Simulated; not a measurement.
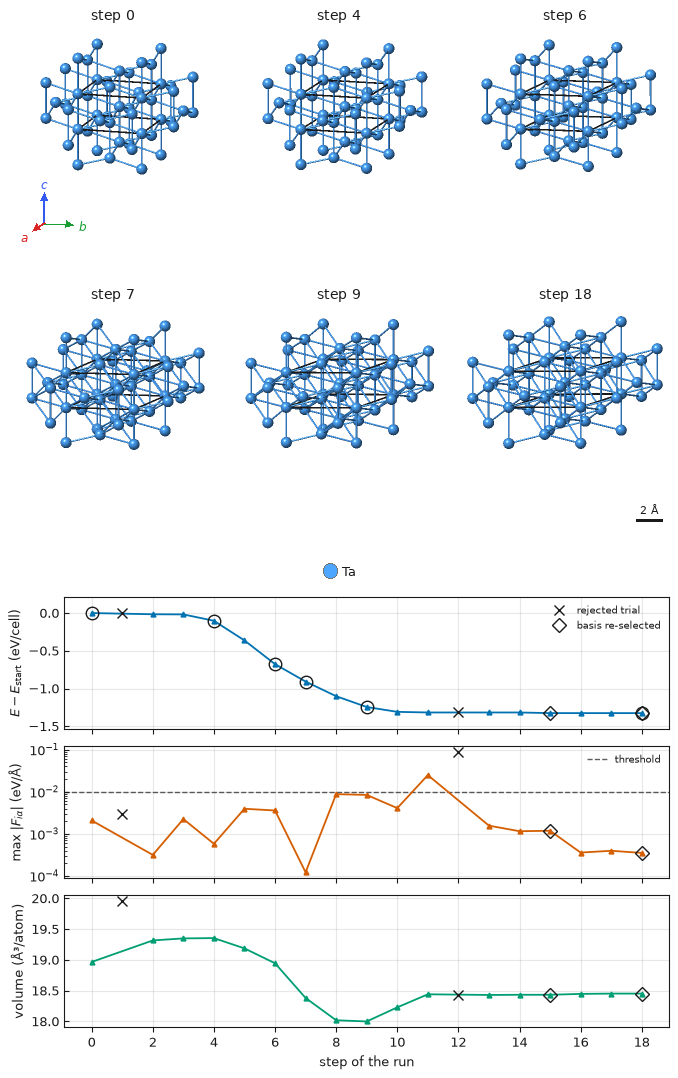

Frames of a relaxation of crystalline Ta (a generated structure, set up in I4_1/amd), marked on the history of the run. Style: ball-and-stick. Shown: the conventional cell (2 times the calculation's cell), slightly off an axis. Lengths and directions refer to the drawn axes.

Phase: beta-Sn type.

Level of theory: DFT, r2SCAN, plane waves (500 eV) with PAW, scalar-relativistic.

The input:
```yaml
crystal:
  lattice:
    - [-2.5897358194, 2.5897358194, 1.4139957574]
    - [2.5897358194, -2.5897358194, 1.4139957574]
    - [2.5897358194, 2.5897358194, -1.4139957574]
  atoms:
    - { symbol: Ta, position: [0.0, 0.0, 0.0] }
    - { symbol: Ta, position: [0.75, 0.25, 0.5] }
hamiltonian:
  xc: r2scan
  pseudopotentials:
    kind: paw
    paw:
      Ta: "pseudopotentials/Ta.paw"
basis:
  ecutwfc: 500
  fft_grid_basis: typed
kpoints:
  mp_grid: { grid: [13, 13, 9], shift: [0, 0, 0] }
magnetization:
  spin_polarized: false
scf:
  occupations: { method: fermi_dirac, width: 0.1 }
relax:
  max_steps: 60
  f_tol: 0.01
  cell: {}
```

Run as
```bash
dft run input.yaml --threads 1 --pin off --max-ram 3584MiB --backend cpu --events-out ev --progress --plain --runs-dir out
```

### What happens along the run?

The atoms keep their places relative to the cell (all moves are under 0.005 Å). Cell: a = b 5.179 → 5.589 Å (+7.9 %), c 2.828 → 2.878 Å (+1.8 %), γ 90.0° → 124.8°. Volume −2.7 %. Some distances before and after: Ta1–Ta1 3.926 → 2.962 Å, Ta1–Ta2 2.685 → 2.887 Å, Ta1–Ta2 (another image) 3.347 → 3.530 Å, Ta1–Ta1 (another image) 2.828 → 2.878 Å. New near contacts form: Ta1–Ta1 (3.93 → 2.96 Å), Ta2–Ta2 (3.93 → 2.96 Å). Among the angles between lasting bonds that change: Ta2–Ta1–Ta2 94.0° → 126.7°, Ta2–Ta1–Ta2 94.0° → 61.8°. The space group (tolerance 0.01 Å) goes from I4_1/amd (No. 141) to Fddd (No. 70). The energy falls by 1.326 eV per cell of the calculation in 14 accepted moves (18 points after the start). The largest force component goes from 0.0021 to 0.00035 eV/Å. The pressure goes from 3.21 to 0.00 GPa. The line search rejected the trial steps at points 1, 12 of the run, counted from 0. The SCF was repeated twice at an unchanged geometry on a basis and grid sized afresh for the cell, which shifted the energy by 8.3 meV per cell of the calculation at most. Energy changes below include the shifts from bases selected anew. From step 0 to 4: volume +2.0 %, energy −0.102 eV per cell of the calculation. From step 4 to 6: volume −2.1 %, energy −0.574 eV per cell of the calculation. From step 6 to 7: volume −3.0 %, energy −0.231 eV per cell of the calculation. From step 7 to 9: volume −2.1 %, energy −0.337 eV per cell of the calculation. From step 9 to 18: volume +2.5 %, energy −81.2 meV per cell of the calculation.

```json
{"step": "0", "E − E(0), meV/atom": "0.00", "largest force component, eV/Å": "0.0021", "pressure, GPa": "3.21", "volume, Å³/atom": "18.967", "note": ""}
{"step": "1", "E − E(0), meV/atom": "1.63", "largest force component, eV/Å": "0.0030", "pressure, GPa": "-4.78", "volume, Å³/atom": "19.956", "note": "rejected"}
{"step": "2", "E − E(0), meV/atom": "-8.12", "largest force component, eV/Å": "0.0003", "pressure, GPa": "0.21", "volume, Å³/atom": "19.317", "note": ""}
{"step": "3", "E − E(0), meV/atom": "-9.02", "largest force component, eV/Å": "0.0022", "pressure, GPa": "-0.06", "volume, Å³/atom": "19.350", "note": ""}
{"step": "4", "E − E(0), meV/atom": "-51.20", "largest force component, eV/Å": "0.0006", "pressure, GPa": "-0.87", "volume, Å³/atom": "19.355", "note": ""}
{"step": "5", "E − E(0), meV/atom": "-181.48", "largest force component, eV/Å": "0.0039", "pressure, GPa": "-1.71", "volume, Å³/atom": "19.187", "note": ""}
{"step": "6", "E − E(0), meV/atom": "-338.31", "largest force component, eV/Å": "0.0036", "pressure, GPa": "-2.38", "volume, Å³/atom": "18.945", "note": ""}
{"step": "7", "E − E(0), meV/atom": "-453.88", "largest force component, eV/Å": "0.0001", "pressure, GPa": "1.06", "volume, Å³/atom": "18.382", "note": ""}
{"step": "8", "E − E(0), meV/atom": "-550.81", "largest force component, eV/Å": "0.0088", "pressure, GPa": "4.23", "volume, Å³/atom": "18.019", "note": ""}
{"step": "9", "E − E(0), meV/atom": "-622.26", "largest force component, eV/Å": "0.0084", "pressure, GPa": "4.19", "volume, Å³/atom": "18.000", "note": ""}
{"step": "10", "E − E(0), meV/atom": "-654.45", "largest force component, eV/Å": "0.0041", "pressure, GPa": "1.86", "volume, Å³/atom": "18.229", "note": ""}
{"step": "11", "E − E(0), meV/atom": "-658.56", "largest force component, eV/Å": "0.0249", "pressure, GPa": "-0.11", "volume, Å³/atom": "18.441", "note": ""}
{"step": "12", "E − E(0), meV/atom": "-658.25", "largest force component, eV/Å": "0.0884", "pressure, GPa": "0.07", "volume, Å³/atom": "18.429", "note": "rejected"}
{"step": "13", "E − E(0), meV/atom": "-658.63", "largest force component, eV/Å": "0.0016", "pressure, GPa": "0.03", "volume, Å³/atom": "18.430", "note": ""}
{"step": "14", "E − E(0), meV/atom": "-658.63", "largest force component, eV/Å": "0.0012", "pressure, GPa": "0.00", "volume, Å³/atom": "18.433", "note": ""}
{"step": "15", "E − E(0), meV/atom": "-662.78", "largest force component, eV/Å": "0.0012", "pressure, GPa": "0.18", "volume, Å³/atom": "18.433", "note": "same geometry, new basis"}
{"step": "16", "E − E(0), meV/atom": "-662.83", "largest force component, eV/Å": "0.0004", "pressure, GPa": "0.06", "volume, Å³/atom": "18.447", "note": ""}
{"step": "17", "E − E(0), meV/atom": "-662.83", "largest force component, eV/Å": "0.0004", "pressure, GPa": "0.00", "volume, Å³/atom": "18.452", "note": ""}
{"step": "18", "E − E(0), meV/atom": "-662.84", "largest force component, eV/Å": "0.0004", "pressure, GPa": "0.00", "volume, Å³/atom": "18.452", "note": "same geometry, new basis"}
```

Cost: the r2SCAN relaxation behind this (2 atoms in its input) took 12 min (wall time) on one thread of Intel Xeon Platinum 8259CL (Skylake/Cascade Lake). The host was shared, so the time is rough. The program was a development build.
